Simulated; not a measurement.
**SnO: density, localisation and related maps**

The calculation's input:

```
crystal:
  lattice:
    - [3.4689528648, 0.0, 0.0]
    - [-1.7344764324, 3.0042013054, 0.0]
    - [0.0, 0.0, 6.4379904662]
  atoms:
    - { symbol: Sn, position: [0.0, 0.0, 0.0] }
    - { symbol: Sn, position: [0.0, 0.0, 0.5] }
    - { symbol: O, position: [0.3333333333, 0.6666666667, 0.75] }
    - { symbol: O, position: [0.6666666667, 0.3333333333, 0.25] }
basis:
  ecutwfc: 420
kpoints:
  mp_grid: { grid: [18, 18, 8] }
  band_path:
    path:
      - [[0.0, 0.0, 0.0], [0.5, 0.0, 0.0], [0.33333333, 0.33333333, 0.0], [0.0, 0.0, 0.0], [0.0, 0.0, 0.5], [0.5, 0.0, 0.5], [0.33333333, 0.33333333, 0.5], [0.0, 0.0, 0.5]]
      - [[0.5, 0.0, 0.5], [0.5, 0.0, 0.0]]
      - [[0.33333333, 0.33333333, 0.5], [0.33333333, 0.33333333, 0.0]]
    npoints: 14
hamiltonian:
  xc: pbe
scf:
  occupations: { method: gaussian, width: 0.1 }
  n_extra_bands: 10
output:
  forces: true
  stress: true
  eigenvalues: true
  populations: true
  dos: { projected: true, de: 0.02, nscf_kmesh: { grid: [22, 22, 10] } }
  bader: true
  write_density: true
  write_potential: true
  elf: true
  volumetric_format: npy
```

Command:

```sh
dft run input.yaml --threads 1 --pin off --max-ram 2048MiB --backend cpu --events-out ev --progress --plain --runs-dir out
```

Below, planes, directions and counts refer to the conventional cell (a = 3.47 Å, b = 3.47 Å, c = 6.44 Å, α = 90.00°, β = 90.00°, γ = 120.00°).

Space group P6₃/mmc; a structure generated by program, which may or may not match a known phase.

Level of theory: DFT PBE, scalar-relativistic, plane waves, PAW.

Core electrons are frozen (PAW), and the valence fields are smoothed inside the atomic spheres.

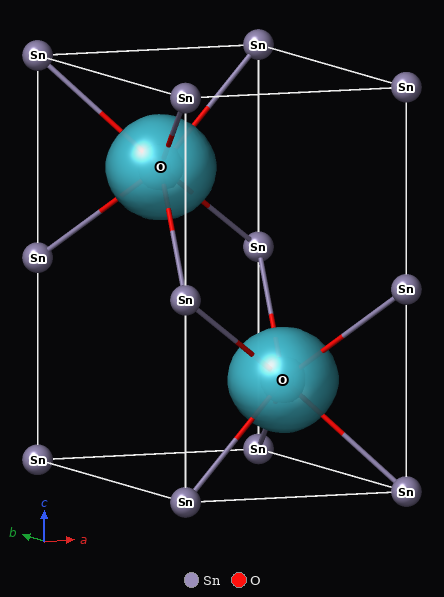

Figure 1. Isosurface of the ELF at 0.7 (cyan), seen at an oblique angle. Only the valence region is drawn (cores and ρ < 0.01 e/Å³ removed). Sticks mark near contacts.

Q: Identify the bonds, lone pairs and shells in this picture.

A: The ELF exceeds this value in two regions wrapped around O (the valence shell of each), counted in one cell of 4 atoms. Any copies at cell faces, edges or corners count once. Along the contacts the grid gives the following. Sn–O (2.57 Å): the ELF is about 0.20 at the midpoint: no shared electron pair shows on this line.

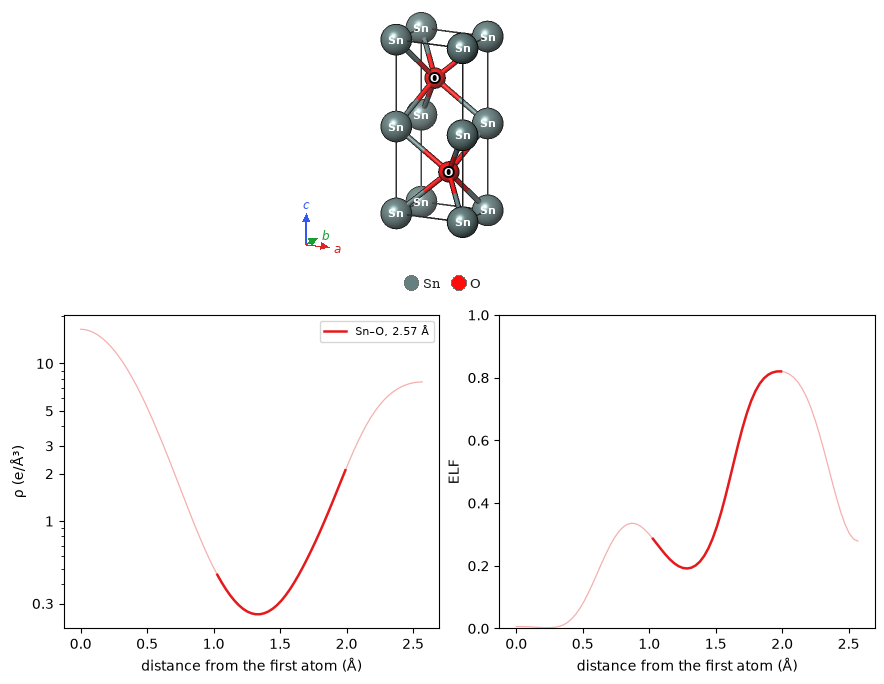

Figure 2. Valence electron density and ELF along straight lines between neighbouring atoms. Thin, pale parts lie inside the atomic spheres. The structure is drawn too.

Q: What can be read from the curves?

A: Sn–O (2.57 Å): ρ is about 0.26 e/Å³ halfway; the ELF is about 0.20 at the midpoint: no shared electron pair shows on this line.

Q: Does the calculation give a band gap?

A: It has no gap at the Fermi level in this calculation.

Q: Which way does charge flow, and how much by Bader's partition?

A: Electrons move from Sn towards O. Bader charges: Sn +1.22 and O −1.22 e.

Timing: the PBE single point behind this (4 atoms in its input) took 1.8 min of wall time on one thread of Arm Neoverse N1, with a peak memory of 0.62 GiB. The host was shared, and the program was a development build.
